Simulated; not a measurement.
## Single-point calculation of Be32Se31 (part 2 of 2)

Continued. System: Be32Se31 (defect cell, 63 atoms in the cell). Method: DFT, HSE06, PAW, plane waves; cutoff 420 eV, 1×1×1 k-mesh, Fermi–Dirac smearing of 0.01 eV.

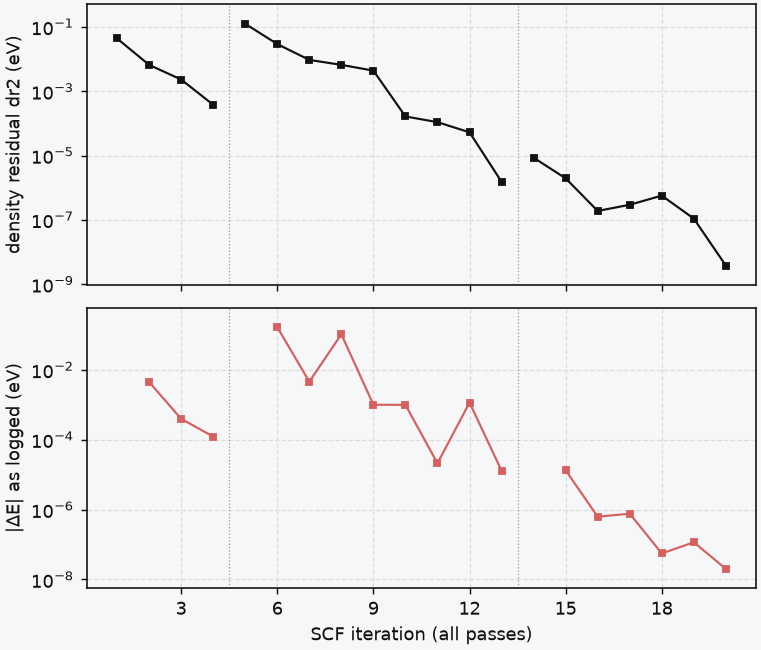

Convergence of the self-consistent field: density residual dr2 and size of the energy change against the SCF iteration. The run starts with a semilocal functional; after that each stretch between dotted lines is one SCF of the hybrid functional between two exact rebuilds of the exchange operator by the outer loop. Early passes are stopped at a loose threshold. The passes take 4, 9 and 7 iterations.

```
hybrid outer 2: dexx = +6.398e-6 eV, tail = 3.42e-7 eV, Δε = 1.41e-3 eV (about 5.38e-5 eV left of the loop's levels), ΔF = 1.07e-3 eV/Å (tail 5.78e-4)
NSCF: frozen V_eff on 1 k-points
hybrid SCF converged: 2 outer / 16 inner (+4 warm-up), last move |dexx| = 6.40e-6 eV, tail = 3.42e-7 eV
Stability not checked: this state was not tested for a lower state beside it, because the functional holds exact exchange (a hybrid, or Hartree-Fock), whose exchange loop this test does not read (fock_operator; see scf.lower_state_search)
Free energy (F): -172611.767979 eV
Harris-Foulkes:  -172611.767979 eV  (|F-HF|=3.06e-9)
Internal energy: -172611.767979 eV  (E = F + TS)
E sigma→0 (E₀):  -172611.767979 eV
Fermi energy:    8.494009 eV
--- Per-component energies (eV) ---
  E_band       = -13542.931950
  E_kinetic    = 4304.809725
  E_local      = -79607.412403  (includes V_loc(G=0)·N_el)
  E_nonlocal   = -18368.606071
  E_hartree    = 39312.870237
  E_xc         = -3119.231497
  E_vxc        = -2989.083197  (∫ρ·V_xc dr)
  E_exx        = -2207.796077  (= α·E_x^exact, valence–valence)
  E_paw        = -59672.765912  (= ΣΔE_a)
  E_vpaw       = 8907.220049  (= ΣTr[D̂ρ^β])
  E_aug_tail   = -0.017512  (compensation charges beyond the density's cutoff)
  E_ewald      = -53220.143941
  E_core_change = -33.474522  (= ΣΔE_core)
  E_smearing   = -0.000000  (= −TS)
  E_closure    = -0.000006  (closes the sum)
  Σ components = -172611.767979   (vs F -172611.767979, Δ=0.00e0)
--- Forces (eV/Å), atoms counted from 1 ---
  atom   1  Be    -0.00110475    -0.00579735     0.00815787
  atom   2  Be     0.00457342    -0.00099099    -0.01003951
  atom   3  Be     0.01275557    -0.01133456     0.00338406
  atom   4  Be     0.00429641     0.01868825    -0.00116857
  atom   5  Be    -0.00712737    -0.00037301     0.01331543
  atom   6  Be     0.00903402    -0.01961406     0.01775675
  atom   7  Be     0.01415810     0.01580926    -0.00502556
  atom   8  Be    -0.00746164    -0.01210484    -0.01777082
  atom   9  Be     0.00086299     0.00609310    -0.00283801
  atom  10  Be     0.00266508     0.01134122    -0.00681127
  atom  11  Be     0.01200671    -0.00170331     0.00336891
  atom  12  Be     0.02292361    -0.00455192     0.01436495
  atom  13  Be     0.00967149     0.00044255     0.00976505
  atom  14  Be    -0.00296103     0.00583257     0.00362913
  atom  15  Be     0.00068335    -0.00466177    -0.00416876
  atom  16  Be     0.03627809     0.02325377    -0.02753548
  atom  17  Be    -0.00197982     0.01120071     0.01367768
  atom  18  Be    -0.00496980     0.02460652     0.01549706
  atom  19  Be     0.00041882    -0.00897207     0.01281540
  atom  20  Be     0.01104788     0.01026355     0.00801612
  atom  21  Be     0.00435121     0.01391840     0.01284170
  atom  22  Be    -0.00739794     0.00068941    -0.00307776
  atom  23  Be    -0.00168915     0.00604511     0.01463997
  atom  24  Be     0.01716322    -0.02136687     0.02151537
  atom  25  Be    -0.00373130     0.00400183     0.00365554
  atom  26  Be     0.00262043     0.00320059     0.00269271
  atom  27  Be     0.01121114     0.00934496    -0.01448136
  atom  28  Be    -0.00521053     0.00478747    -0.01421852
  atom  29  Be    -0.00792068    -0.00095843     0.00066911
  atom  30  Be     0.00706363     0.00967782    -0.00498546
  atom  31  Be    -0.00168682     0.00288499     0.00984263
  atom  32  Be    -0.02621804     0.02544048     0.02252566
  atom  33  Se    -0.00197152    -0.00282605    -0.00945410
  atom  34  Se     0.00021788    -0.00341487     0.00787128
  atom  35  Se    -0.01488361     0.00882706    -0.00264392
  atom  36  Se    -0.01273532    -0.00076216     0.00027985
  atom  37  Se     0.01245708    -0.00422959    -0.00832189
  atom  38  Se    -0.00011493    -0.00166707    -0.00238338
  atom  39  Se    -0.00747353    -0.00141423    -0.00851597
  atom  40  Se    -0.00645140    -0.00276834    -0.00175704
  atom  41  Se    -0.01435436    -0.00954388     0.01498483
  atom  42  Se     0.00079602    -0.00573236    -0.01074604
  atom  43  Se     0.00146172    -0.00351477    -0.01754867
  atom  44  Se    -0.01513827     0.00648407    -0.01162167
  atom  45  Se    -0.00375754    -0.00624899    -0.00278652
  atom  46  Se     0.00117496    -0.00362398     0.00023556
  atom  47  Se    -0.00982545    -0.00696362     0.02200304
  atom  48  Se     0.00035262     0.00430616    -0.00523403
  atom  49  Se    -0.00469479    -0.01073921    -0.00669783
  atom  50  Se    -0.00127876     0.01555717    -0.01268852
  atom  51  Se     0.00167696    -0.01862488    -0.00168637
  atom  52  Se    -0.00691277    -0.01075557    -0.00615868
  atom  53  Se    -0.00080169     0.00510407    -0.00559180
  atom  54  Se    -0.00668437    -0.01700643     0.00075206
  atom  55  Se    -0.00457844     0.01500113     0.00274348
  atom  56  Se     0.00812535    -0.00844272     0.00007797
  atom  57  Se    -0.01009532    -0.01181298    -0.00188227
  atom  58  Se    -0.01480092    -0.00973254    -0.00641401
  atom  59  Se    -0.00095691    -0.00937889    -0.00602609
  atom  60  Se     0.02002916    -0.00642867    -0.00565082
  atom  61  Se    -0.01304032    -0.00117014    -0.00570215
  atom  62  Se    -0.01967432    -0.00362387    -0.00383150
  atom  63  Se     0.01950946    -0.01006507    -0.00574458
  max |Σ_I F_I| component: 1.30e-4 eV/Å
--- Band table (eV) ---
  k-point 0: bands = ["-44.1488", "-44.1481", "-44.1440", "-44.1438", "-44.1431", "-44.1430", "-44.1428", "-44.1426", "-44.1390", "-44.1387", ... 133 levels left out ..., "-44.0703", "-44.0703", "-44.0697", "-44.0697", "-44.0693", "-44.0693", "-44.0638", "-44.0634", "-44.0631", "-44.0628", "-44.0627", "-44.0624", "-8.6776", "-8.2673", "-8.2663", "-8.2224", "-7.9032", "-7.9022", "-7.8658", "-7.6416", "-7.5421", "-7.5412", "-7.5208", "-7.3549", "-7.3532", "-7.3299", "-7.3291", "-7.3176", "-7.3126",
      "-7.2898", "-7.2890", "-7.1683", "-7.0441", "-7.0432", "-7.0103", "-6.9169", "-6.9160", "-6.9041", "-6.8832", "-6.8815", "-6.8752", "-6.8647", "-6.8642", "0.2252", "0.2735", "0.2743", "0.6345", "0.7796", "0.7807", "0.7814", "0.8803", "0.9225", "0.9233", "0.9646", "1.0317", "1.0322", "1.0732", "1.0737", "1.0777", "1.0862", "1.0938", "1.0950", "1.2158", "1.3329", "1.3348", "1.6221", "1.8470", "1.8478", "1.9721",
      "1.9724", "2.0050", "2.2530", "2.2537", "2.3094", "2.3678", "2.3760", "2.3767", "2.4958", "2.6284", "2.6290", "2.9315", "2.9333", "3.0061", "3.0623", "3.2556", "3.2590", "3.2598", "3.2730", "3.2739", "3.2759", "3.3765", "3.3781", "3.4303", "3.4322", "3.4740", "3.4829", "3.4840", "3.5512", "3.6502", "3.7681", "3.7690", "3.8475", "3.9608", "3.9615", "4.1013", "4.1967", "4.1976", "4.2412", "4.2854",
      "4.2865", "4.3902", "4.3918", "4.4228", "4.4383", "4.5050", "4.5056", "4.5153", "4.5167", "4.5237", "4.6691", "4.6699", "4.7458", "4.8284", "4.9530", "4.9534", "5.0596", "5.0919", "5.1769", "5.1781", "5.3081", "5.3094", "5.4310", "5.4318", "5.5544", "5.9369", "5.9374", "6.8881", "10.0999", "10.2655", "10.2680", "10.5180", "10.6260", "10.6331", "11.0664", "11.0679", "11.1903", "11.7125", "11.7352", "11.7358",
      "11.7460", "11.8897", "11.9121", "11.9136", "11.9643", "12.0048", "12.0062", "12.0155", "12.1038", "12.1050", "12.1397", "12.1413", "12.1808", "12.2108", "12.2126", "12.2614", "12.2982", "12.5202", "12.5207", "12.5810", "12.6019", "12.6026", "12.6308", "12.7523", "12.7529", "12.8048", "12.8061", "12.9605", "13.0081", "13.0092", "13.1292", "13.2943", "13.2949", "13.3648", "13.3666", "13.3894", "13.4044", "13.4063", "13.4248", "13.4345",
      "13.4354", "13.5085", "13.5092", "13.5281", "13.5290", "13.6228", "13.6802", "13.6810", "13.7563", "13.7576", "14.1338"]
--- Löwdin populations: 63 sites ---
  site symbol       q [e]
     0     Be      0.6054
     1     Be      0.6053
     2     Be      0.6054
     3     Be      0.6051
     4     Be      0.6053
     5     Be      0.6052
     6     Be      0.6053
     7     Be      0.7597
     8     Be      0.6057
     9     Be      0.6057
    10     Be      0.6097
    11     Be      0.6052
    12     Be      0.6098
    13     Be      0.6053
    14     Be      0.6065
    15     Be      0.7854
    16     Be      0.6055
    17     Be      0.6097
    18     Be      0.6055
    19     Be      0.6053
    20     Be      0.6098
    21     Be      0.6065
    22     Be      0.6054
    23     Be      0.7804
    24     Be      0.6055
    25     Be      0.6099
    26     Be      0.6099
    27     Be      0.6065
    28     Be      0.6055
    29     Be      0.6053
    30     Be      0.6054
    31     Be      0.7835
    32     Se     17.0758
    33     Se     17.0726
    34     Se     17.0726
    35     Se     17.0774
    36     Se     17.0725
    37     Se     17.0774
    38     Se     17.0775
    39     Se     17.0748
    40     Se     17.0816
    41     Se     17.0752
    42     Se     17.0772
    43     Se     17.0751
    44     Se     17.0771
    45     Se     17.0760
    46     Se     17.0850
    47     Se     17.0748
    48     Se     17.0752
    49     Se     17.0817
    50     Se     17.0772
    51     Se     17.0752
    52     Se     17.0760
    53     Se     17.0772
    54     Se     17.0848
    55     Se     17.0748
    56     Se     17.0752
    57     Se     17.0751
    58     Se     17.0759
    59     Se     17.0816
    60     Se     17.0771
    61     Se     17.0774
    62     Se     17.0848
  spilling = 0.018783 (of n_electrons = 560.000000)
```

**Results in brief**

- outcome: converged
- electrons treated: 560
- free energy: −172611.7680 eV
- Fermi energy: 8.494 eV
- largest force (length of the vector): 0.051 eV/Å
- hardware: 8 threads of AMD EPYC, 18 GiB of memory available, shared host
- wall time: 4.5 min (CPU time 35 min)
- peak memory: 6.2 GiB

The k-point mesh may be coarse for a cell of this size, so the results may not be converged.
